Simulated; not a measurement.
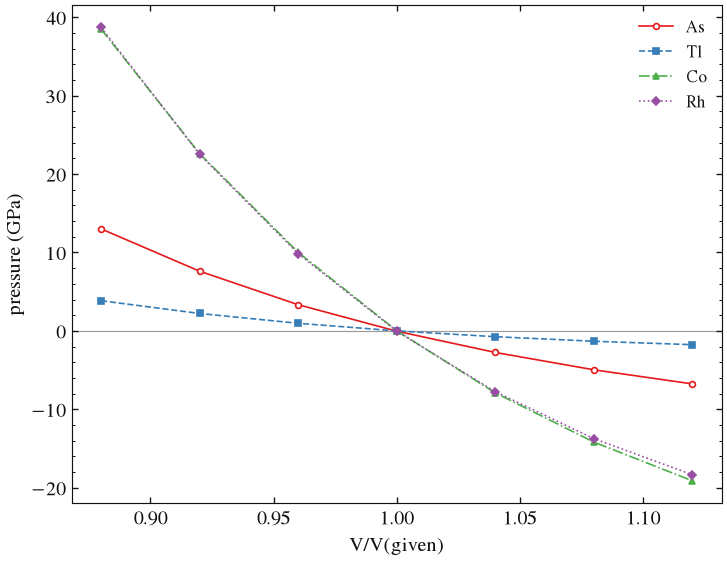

**Figure.** Pressure against V/V(given), with one curve for each element, for As, Co, Rh and Tl (all in space group Im-3m (No. 229)).

Settings that differ: As: k mesh 15×15×15; Tl: k mesh 12×12×12; Co: k mesh 18×18×18; Rh: k mesh 16×16×16; V(given) differs: As 19.31 Å³/atom, Tl 33.07 Å³/atom, Co 10.77 Å³/atom, Rh 14.71 Å³/atom.

The fitted equilibrium volumes, smallest first, are Co 10.72, Rh 14.67, As 19.27, Tl 33.00 Å³/atom. The fitted bulk moduli, smallest first, are Tl 21, As 76, Rh 220, Co 226 GPa. For As, the pressure falls from 13.01 GPa at V/V(given) 0.88 to −6.76 GPa at 1.12, and changes sign near 1.00. For Tl, the pressure falls from 3.85 GPa at V/V(given) 0.88 to −1.76 GPa at 1.12, and changes sign near 1.00. For Co, the pressure falls from 38.49 GPa at V/V(given) 0.88 to −19.12 GPa at 1.12, and changes sign near 1.00.

How it was computed, with an electronic-structure code: plane-wave DFT, scalar-relativistic PAW made under PBE with cores redone for the functional, no dispersion; the given relaxed cell is scaled uniformly, energy at zero smearing counts from the unscaled cell, pressure at the given Fermi-Dirac smearing is positive in compression. Level: revPBE, no spin polarisation.

- wave cutoff: 420 eV
- smearing width: 0.1 eV

Note: held non-magnetic: a magnetic state may lie lower (Co).

Run times: 28 timed runs behind this (revPBE equation of state) needed 0.8 to 1.1 s of wall time each (median 0.87 s), on 2 threads of Arm Neoverse V2 (where recorded). Some hosts were shared with other jobs. The program was a development build.
